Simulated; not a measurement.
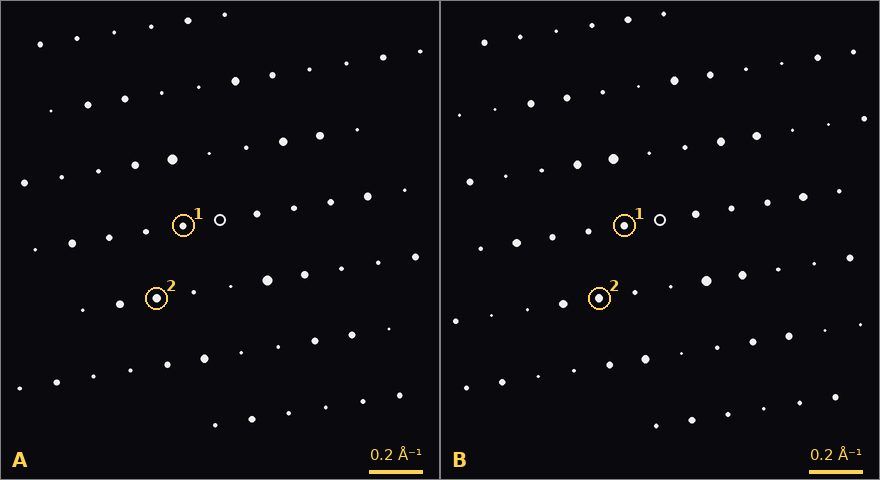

Kinematic electron diffraction patterns (120 kV, B = 0.5 Å², same scale) along [100] of the run's own cell, for the start and the end of one relaxation of PbI2 with the program, DFT PBEsol, scalar-relativistic, plane waves, PAW. k mesh 10×10×6. The start is a known structure type, and the relaxation ends in the nearest stationary point of its symmetry, not necessarily the ground state. Spot 1 is 0 0 -1 and spot 2 is 0 1 -2 in both.

Start structure:

```
Pb I
1.0
     4.52104    0.00000    0.00000
    -2.26052    3.91534    0.00000
     0.00000    0.00000    7.29338
Pb I
1 2
Direct
  0.00000 0.00000 0.00000
  0.33333 0.66667 0.25200
  0.66667 0.33333 0.74800
```

**Which pattern belongs to the start structure, and which to the relaxed one?**

B is the start: its cell gives d(1) = 7.293 Å, d(2) = 2.669 Å and an angle of 43.0°. A is the relaxed structure, with d(1) = 7.074 Å (-3.0 %), d(2) = 2.630 Å (-1.4 %) and 42.0°.

**What did the relaxation do to the structure and the energy?**

The volume changed by -2.1 % to 42.15 Å³ an atom; with the mean shift removed, the atoms moved by up to 0.08 Å relative to the cell; the space group stayed P-3m1 (No. 164); the free energy fell by 2.9 meV an atom. Relaxed cell: a = 4.543 Å, b = 4.543 Å, c = 7.074 Å, α = 90.00°, β = 90.00°, γ = 120.00°.

Run time: the PBEsol cell relaxation behind this (3 atoms in its input) took 34 s (wall time) on 4 threads of Intel Xeon Platinum 8259CL (Skylake/Cascade Lake), with a peak memory of 0.66 GiB. Launch command: `dft run input.yaml --threads 4 --pin off --max-ram 8192MiB --backend cpu --events-out ev --progress --plain --runs-dir out`. The host was shared, and the program was a development build.
